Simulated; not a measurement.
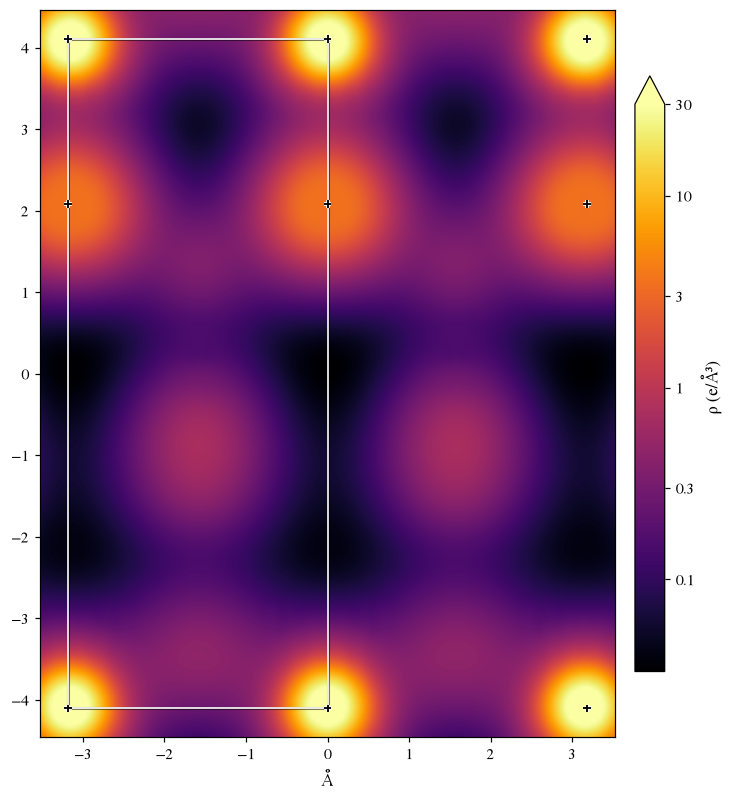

The valence charge density (pseudo) on a plane through atoms (crosses mark nuclei in the plane).

Method: DFT, r2SCAN, plane waves, PAW.

Candidates:
A. ZrS₂, a = 3.58 Å, b = 3.68 Å, c = 5.86 Å, α = 90.00°, β = 90.00°, γ = 117.44°. Space group P-1; started from the 1T (CdI2) bulk prototype, which need not be the ambient phase; changed on purpose from its base cell (shear xy strain +5.9%).
B. GaN, a = 3.18 Å, b = 3.18 Å, c = 8.21 Å, α = 90.00°, β = 90.00°, γ = 120.00°. Space group R3m; started from the zincblende prototype, which need not be the ambient phase; changed on purpose from its base cell (shear 111 strain +5.4%); computed pressure about −9 GPa in this cell.

> Which candidate gave the map?

Candidate B: GaN on the (010) plane of the conventional cell, which holds Ga and N. Ga–N (2.03 Å): ρ is about 0.64 e/Å³ halfway.

Of two timed runs behind this (r2SCAN single point; inputs of 2 to 3 atoms), the shorter needed 1.6 s of wall time and the longer 6 s, on 4 threads (processor not recorded). The program was a development build.
